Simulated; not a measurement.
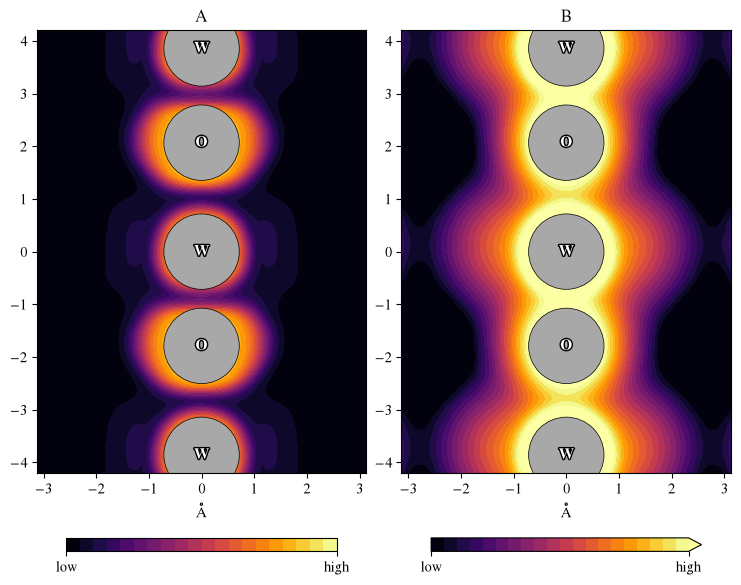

WO3: 2 fields on the (100) plane of the conventional cell, with unlabelled colour scales. Grey discs cover the atomic cores.

Space group P4/nmm; computed pressure about −10 GPa in this cell.

Theory: DFT, PBE, plane-wave PAW, default files, scalar-relativistic, frozen cores.

```xyz
8
Lattice="5.5580 0.0000 0.0000 0.0000 5.5580 0.0000 0.0000 0.0000 3.8573" Properties=species:S:1:pos:R:3 pbc="T T T"
W     2.7790    0.0000    3.7169
W     0.0000    2.7790    0.1404
O     2.7790    0.0000    1.9279
O     0.0000    2.7790    1.9294
O     1.3895    4.1685    0.0000
O     4.1685    4.1685    0.0000
O     4.1685    1.3895    0.0000
O     1.3895    1.3895    0.0000
```

Question: Which field does each panel show? The fields are: electron localisation function and valence pseudo-density.

Answer: Panel A: electron localisation function. Panel B: valence pseudo-density. From the grid: W–O (1.79 Å): ρ at the midpoint is about 1.5 e/Å³; the ELF peaks at about 0.80 in the valence shell of O, 0.5 Å from its nucleus, and drops to about 0.30 between the two atoms. W–O (2.07 Å): ρ at the midpoint is about 0.72 e/Å³; the ELF peaks at about 0.85 in the valence shell of O, 0.6 Å from its nucleus, and drops to about 0.15 between the two atoms.

Time and hardware: the run behind this (8 atoms in its input) took 2.8 min of wall time on one thread of Intel Xeon at 2.5 GHz (Skylake/Cascade Lake), with a peak memory of 0.51 GiB. Command: `dft run input.yaml --threads 1 --pin off --max-ram 3072MiB --backend cpu --events-out ev --progress --plain --runs-dir out`. The host was shared, so the time is rough. The program was a development build.
